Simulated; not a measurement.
## Geometry relaxation, with input and output: Al2O3 (part 1 of 3)

System: Al2O3 (5 atoms in the cell).
Method: DFT PBE, scalar-relativistic, plane waves, PAW, no spin polarisation.

The structure was built on a prototype by a generator; it need not be a known phase. It belongs to a series of runs on one base structure; here: A-type sesquioxide type (P-3m1, No. 164); cell x1, atoms moved at random (sigma 0.15 Å) and cell strained at random (1.5 %), then relaxed without symmetry. Figures and captions count atoms from 1; the log counts them from 0 in places.

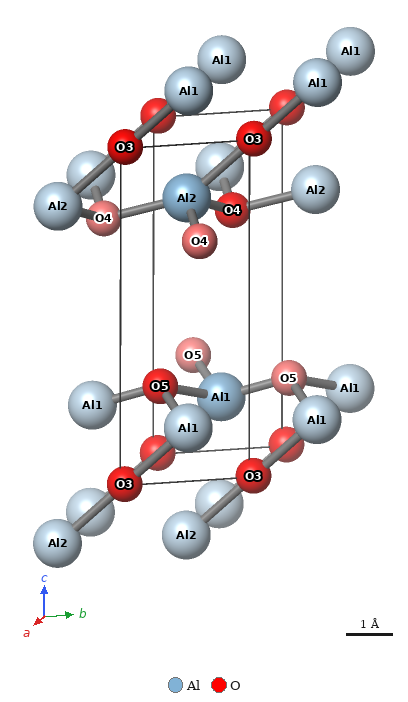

The structure as given in the input (ball-and-stick view of the cell of the calculation, seen slightly off an axis; neighbours outside the cell are drawn fainter; atoms are numbered from 1 in the order of the input).

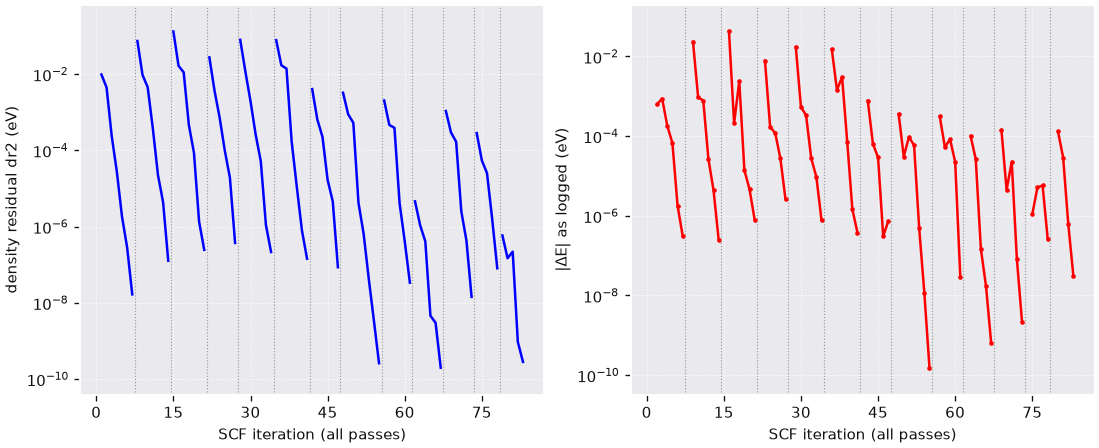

Convergence of the self-consistent field: density residual dr2 and size of the energy change against the SCF iteration. The dotted lines part the SCF passes of the relaxation: geometry steps, rejected trials and re-solves on a re-selected basis. The 13 passes take 5 to 8 iterations each, 83 in all.

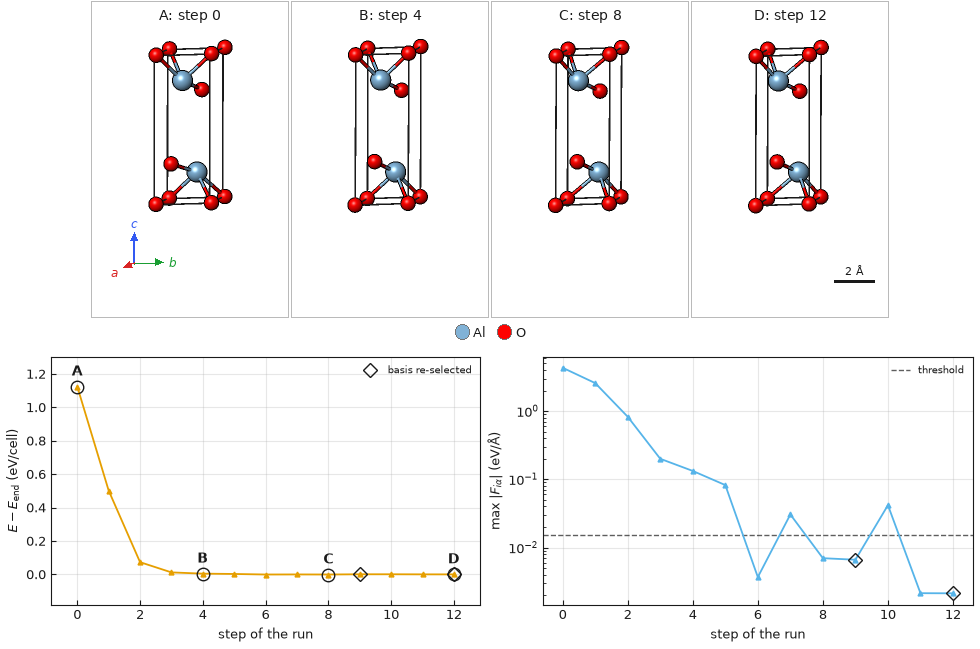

Frames of the relaxation (ball-and-stick view of the cell of the calculation, seen slightly off an axis) above the curves, on which the letters mark them (the first geometry is step 0 here and step 1 in the log).

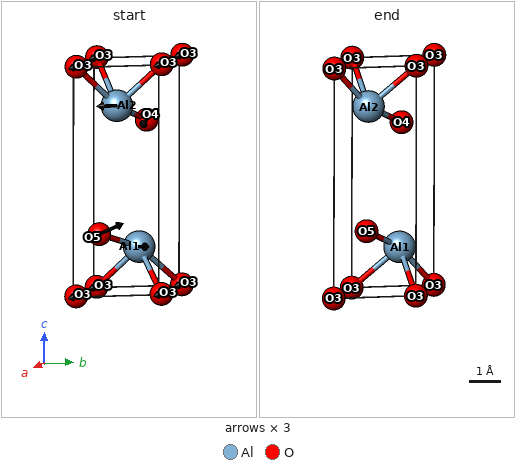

Before (left) and after (right) the relaxation, at one scale (ball-and-stick view of the cell of the calculation, seen slightly off an axis). The black arrows give the displacements (without the part carried along by the change of the cell), magnified 3 times. O5 moves most relative to the cell: 0.33 Å. By element the largest moves are O 0.33 Å, Al 0.24 Å. The volume changes by −1.9 %, with a 2.923 → 2.927 Å (+0.1 %), b 2.933 → 2.818 Å (−3.9 %), c stays at 7.585 Å, α 90.1° → 89.5°, β 90.3° → 91.9°, γ 120.5° → 118.4°. Among the contacts that change: Al1–O3 2.360 → 2.062 Å, Al2–O4 1.598 → 1.802 Å, Al2–O3 2.216 → 2.063 Å, Al1–O5 1.654 → 1.805 Å. Among the angles that change: O3–Al1–O5 77.4° → 87.2°, O4–Al2–O4 117.4° → 108.5°, Al2–O4–Al2 117.4° → 108.5°. The space group (tolerance 0.01 Å) goes from P1 (No. 1) to P-1 (No. 2). The energy falls by 1.124 eV per cell of the calculation in 10 geometry steps. Largest force component: 4.3 eV/Å at the start, 0.0021 eV/Å at the end. Pressure: 9.32 GPa at the start and 0.02 GPa at the end. 1 further SCF at an unchanged geometry re-selected the plane-wave basis for the new cell. The energy change given includes the shifts at the re-selections in mid-walk, which come without any move. A last SCF at the same geometry on a re-selected plane-wave basis shifts the energy by −0.2 meV per cell of the calculation. (Atoms are counted from 1 in the order of the input.)

These pictures come from the run below.

**The input**
```yaml
crystal:
  lattice:
    - [2.9230835938, -0.0154664577, -0.0086782024]
    - [-1.4749361422, 2.5353448024, -0.0030436739]
    - [-0.0226768523, -0.022276246, 7.5850413352]
  atoms:
    - { symbol: Al, position: [0.3120836404, 0.6072489406, 0.1850096316] }
    - { symbol: Al, position: [0.7296748154, 0.4444559268, 0.8177028806] }
    - { symbol: O, position: [-0.0148569197, 0.030887231, 0.0025709045] }
    - { symbol: O, position: [0.3107759447, 0.6935394146, 0.7366054313] }
    - { symbol: O, position: [0.6623225192, 0.223868487, 0.258111152] }
basis:
  ecutwfc: 420
kpoints:
  mp_grid: { grid: [6, 6, 4] }
hamiltonian:
  xc: pbe
scf:
  occupations: { method: gaussian, width: 0.1 }
output:
  forces: true
  stress: true
  eigenvalues: true
relax:
  adjacent_minimum: "off"
  f_tol: 0.015
  max_steps: 120
  cell: { stress_tol: 0.15 }
```

Launched with:
```bash
dft run input.yaml --threads 1 --pin off --max-ram 2560MiB --backend cpu --events-out ev --progress --plain --runs-dir out
```

**Output**
```
Engine: dft, x86_64-unknown-linux-gnu
Pseudopotentials: kind: paw
Pseudopotential: Al, paw, valence charge 3, recommended cutoff 420 eV (normal), Al.paw
Pseudopotential: O, paw, valence charge 6, recommended cutoff 420 eV (normal), O.paw
Functional definition: PBE
  parameter kappa = 0.804
  parameter beta = 0.06672455060314922
  exchange = pbe_x(kappa = kappa, mu = beta*pi^2/3)
  correlation = pbe_c(beta = beta)
Crystal: 5 atoms, lattice volume = 56.039 Å³
Basis set: ecut = 420 eV, 1077 PW (Γ), exchange–correlation on 40×40×108 points (8 copies of the dense FFT grid, shifted against one another)
Bands: 17, of which v1, the nominal top of the filled ones, is band 12 counted from 1 (11 counted from 0)
Symmetry: 1 space group operations
Space group: P1 (ITA 1), of the structure as read, at distance tolerance 3.8e-5 Å
k-points: 76 of 144 (time reversal used)
Non-local potential: Al, projectors of the file, l = 0: 2, l = 1: 2, l = 2: 1
Non-local potential: O, projectors of the file, l = 0: 2, l = 1: 2, l = 2: 1
PAW form: soft (Blöchl's): semilocal exchange-correlation on the pseudo side does not see the compensation charge
PAW one-centre angular grid: Al, 110 points (default); XC on 64 Gauss nodes
PAW one-centre angular grid: O, 110 points (default); XC on 64 Gauss nodes
Initial density: superposition of atomic densities (neutral atoms: chi_scale 0, normalization atom), corrected by the library's trained network
Initial wavefunctions: pseudopotential atomic-orbital guess
Functional: x = pbe(κ = 0.804, μ = 0.2195149727645171), c = pbe(β = 0.06672455060314922)
SCF iter   1: F=—  HF=-2782.777391 eV  |F-HF|=—  |Δ(HF+E_count)|=         —  Δρ=3.07e-3  dr2=9.81e-3  ethr=1.77e-3  ⟨swp⟩=6.3  Hψ=7997  notcnv=0
preconditioner: auto → none  [insulator: Δε(μ)=4.404 eV  Ē_g=15.879 eV  σ=0.100 eV  W_gap=1.00  n_scr=4 (ndim 8)  ℏωp=24.3 eV  f_vac=0.152  D(μ)=0.00/eV (n_scr^D=0)  ε∞_Penn≈3.3]
SCF iter   2: F=—  HF=-2782.776763 eV  |F-HF|=—  |Δ(HF+E_count)|=   6.29e-4  Δρ=3.13e-3  dr2=4.49e-3  ethr=4.09e-5  ⟨swp⟩=2.3  Hψ=2709  notcnv=0  defer=10
SCF iter   3: F=—  HF=-2782.775885 eV  |F-HF|=—  |Δ(HF+E_count)|=   8.78e-4  Δρ=9.17e-4  dr2=2.40e-4  ethr=1.87e-5  ⟨swp⟩=2.6  Hψ=1887  notcnv=0  defer=10
SCF iter   4: F=—  HF=-2782.776067 eV  |F-HF|=—  |Δ(HF+E_count)|=   1.82e-4  Δρ=3.56e-4  dr2=2.76e-5  ethr=9.99e-7  ⟨swp⟩=2.4  Hψ=2026  notcnv=0  defer=10
SCF iter   5: F=—  HF=-2782.776000 eV  |F-HF|=—  |Δ(HF+E_count)|=   6.68e-5  Δρ=8.05e-5  dr2=1.85e-6  ethr=1.15e-7  ⟨swp⟩=2.0  Hψ=1980  notcnv=0  defer=7
SCF iter   6: F=—  HF=-2782.776002 eV  |F-HF|=—  |Δ(HF+E_count)|=   1.80e-6  Δρ=3.23e-5  dr2=2.83e-7  ethr=7.69e-9  ⟨swp⟩=2.2  Hψ=2128  notcnv=0  defer=6
SCF iter   7: F=-2782.776002 eV  HF=-2782.776002 eV  |F-HF|=3.38e-8  |Δ(HF+E_count)|=   3.10e-7  Δρ=8.37e-6  dr2=1.66e-8  ethr=4.17e-10  ⟨swp⟩=10.2  Hψ=7178  notcnv=0
SCF 1 converged in 7 iterations: F = -2782.776002 eV  dr2 = 1.66e-8
  greatest PAW one-centre occupation: 0.865 electrons in one spin orbital (limit 2), on the O atom at site 3 (counted from 0), in its partial waves of l = 0
relax step   1: F+E_penalty+E_count = -2782.77600244 eV  Δ(F+E_penalty+E_count) = +0.000e0 eV  max|allowed force component| = 4.310e0 eV/Å  Δτ_max = 0.0000 Å  P = +9.323 GPa  Ω = 56.039 Å³  (7 SCF iters, dr2 threshold 1.00e-7 eV, accepted)
Crystal: 5 atoms, lattice volume = 55.063 Å³
Basis set: ecut = 420 eV, 1073 PW (Γ), exchange–correlation on 40×40×108 points (8 copies of the dense FFT grid, shifted against one another)
Initial density: handed on by an earlier stage of this run
Initial wavefunctions: those handed on with the density
iter 1 solved again at ethr=3.13e-4 eV; its pass at ethr=3.10e-3 eV (dr2=7.50e-2 eV) is discarded
SCF iter   1: F=—  HF=-2783.423689 eV  |F-HF|=—  |Δ(HF+E_count)|=         —  Δρ=1.24e-2  dr2=7.43e-2  ethr=3.13e-4  ⟨swp⟩=1.0  Hψ=8860  notcnv=0
preconditioner: auto → none  [insulator: Δε(μ)=4.697 eV  Ē_g=16.007 eV  σ=0.100 eV  W_gap=1.00  n_scr=4 (ndim 8)  ℏωp=24.5 eV  f_vac=0.131  D(μ)=0.00/eV (n_scr^D=0)  ε∞_Penn≈3.3]
SCF iter   2: F=—  HF=-2783.400337 eV  |F-HF|=—  |Δ(HF+E_count)|=   2.34e-2  Δρ=5.05e-3  dr2=9.49e-3  ethr=3.09e-4  ⟨swp⟩=2.1  Hψ=2272  notcnv=0
SCF iter   3: F=—  HF=-2783.399397 eV  |F-HF|=—  |Δ(HF+E_count)|=   9.39e-4  Δρ=3.34e-3  dr2=4.55e-3  ethr=3.95e-5  ⟨swp⟩=2.0  Hψ=2111  notcnv=0
SCF iter   4: F=—  HF=-2783.398613 eV  |F-HF|=—  |Δ(HF+E_count)|=   7.84e-4  Δρ=1.14e-3  dr2=3.78e-4  ethr=1.89e-5  ⟨swp⟩=2.6  Hψ=2521  notcnv=0
SCF iter   5: F=—  HF=-2783.398587 eV  |F-HF|=—  |Δ(HF+E_count)|=   2.66e-5  Δρ=3.25e-4  dr2=2.27e-5  ethr=1.58e-6  ⟨swp⟩=2.5  Hψ=2036  notcnv=0
SCF iter   6: F=—  HF=-2783.398591 eV  |F-HF|=—  |Δ(HF+E_count)|=   4.37e-6  Δρ=1.17e-4  dr2=4.33e-6  ethr=9.44e-8  ⟨swp⟩=2.1  Hψ=2084  notcnv=0
SCF iter   7: F=-2783.398591 eV  HF=-2783.398591 eV  |F-HF|=3.97e-8  |Δ(HF+E_count)|=   2.46e-7  Δρ=2.63e-5  dr2=1.27e-7  ethr=2.08e-9  ⟨swp⟩=7.1  Hψ=7234  notcnv=0
SCF 2 converged in 7 iterations: F = -2783.398591 eV  dr2 = 1.27e-7
  greatest PAW one-centre occupation: 0.863 electrons in one spin orbital (limit 2), on the O atom at site 3 (counted from 0), in its partial waves of l = 0
relax step   2: F+E_penalty+E_count = -2783.39859073 eV  Δ(F+E_penalty+E_count) = -6.226e-1 eV  max|allowed force component| = 2.569e0 eV/Å  Δτ_max = 0.1123 Å  P = +4.538 GPa  Ω = 55.063 Å³  energy of the carried Pulay correction = +3.902e-3 eV  (7 SCF iters, dr2 threshold 5.00e-7 eV, accepted)
Crystal: 5 atoms, lattice volume = 55.731 Å³
Basis set: ecut = 420 eV, 1083 PW (Γ), exchange–correlation on 40×40×108 points (8 copies of the dense FFT grid, shifted against one another)
iter 1 solved again at ethr=5.52e-4 eV; its pass at ethr=3.10e-3 eV (dr2=1.33e-1 eV) is discarded
SCF iter   1: F=—  HF=-2783.872186 eV  |F-HF|=—  |Δ(HF+E_count)|=         —  Δρ=1.70e-2  dr2=1.32e-1  ethr=5.52e-4  ⟨swp⟩=1.0  Hψ=9653  notcnv=0
preconditioner: auto → none  [insulator: Δε(μ)=4.797 eV  Ē_g=16.153 eV  σ=0.100 eV  W_gap=1.00  n_scr=4 (ndim 8)  ℏωp=24.4 eV  f_vac=0.167  D(μ)=0.00/eV (n_scr^D=0)  ε∞_Penn≈3.3]
SCF iter   2: F=—  HF=-2783.829805 eV  |F-HF|=—  |Δ(HF+E_count)|=   4.24e-2  Δρ=6.72e-3  dr2=1.66e-2  ethr=5.52e-4  ⟨swp⟩=2.7  Hψ=2408  notcnv=0
SCF iter   3: F=—  HF=-2783.829593 eV  |F-HF|=—  |Δ(HF+E_count)|=   2.11e-4  Δρ=4.71e-3  dr2=1.12e-2  ethr=6.92e-5  ⟨swp⟩=2.3  Hψ=2509  notcnv=0
SCF iter   4: F=—  HF=-2783.827207 eV  |F-HF|=—  |Δ(HF+E_count)|=   2.39e-3  Δρ=1.34e-3  dr2=4.76e-4  ethr=4.68e-5  ⟨swp⟩=2.6  Hψ=2479  notcnv=0  defer=1
SCF iter   5: F=—  HF=-2783.827193 eV  |F-HF|=—  |Δ(HF+E_count)|=   1.40e-5  Δρ=5.02e-4  dr2=8.63e-5  ethr=1.98e-6  ⟨swp⟩=2.1  Hψ=2123  notcnv=0  defer=1
SCF iter   6: F=—  HF=-2783.827188 eV  |F-HF|=—  |Δ(HF+E_count)|=   4.62e-6  Δρ=7.84e-5  dr2=1.35e-6  ethr=3.59e-7  ⟨swp⟩=2.0  Hψ=1913  notcnv=0  defer=1
SCF iter   7: F=-2783.827189 eV  HF=-2783.827189 eV  |F-HF|=1.39e-8  |Δ(HF+E_count)|=   7.89e-7  Δρ=2.91e-5  dr2=2.45e-7  ethr=2.08e-9  ⟨swp⟩=9.7  Hψ=7290  notcnv=0
SCF 3 converged in 7 iterations: F = -2783.827189 eV  dr2 = 2.45e-7
  greatest PAW one-centre occupation: 0.862 electrons in one spin orbital (limit 2), on the O atom at site 3 (counted from 0), in its partial waves of l = 0
relax step   3: F+E_penalty+E_count = -2783.82718878 eV  Δ(F+E_penalty+E_count) = -4.286e-1 eV  max|allowed force component| = 8.250e-1 eV/Å  Δτ_max = 0.0967 Å  P = +2.189 GPa  Ω = 55.731 Å³  energy of the carried Pulay correction = +1.223e-3 eV  (7 SCF iters, dr2 threshold 5.00e-7 eV, accepted)
Crystal: 5 atoms, lattice volume = 55.681 Å³
Basis set: ecut = 420 eV, 1087 PW (Γ), exchange–correlation on 40×40×108 points (8 copies of the dense FFT grid, shifted against one another)
iter 1 solved again at ethr=1.15e-4 eV; its pass at ethr=3.10e-3 eV (dr2=2.77e-2 eV) is discarded
```

Cost: the PBE cell relaxation behind this (5 atoms in its input) needed 51 s of wall time on one thread of Intel Xeon 6975P-C (Granite Rapids), with a peak memory of 0.4 GiB. The host was shared, and the program was a development build.
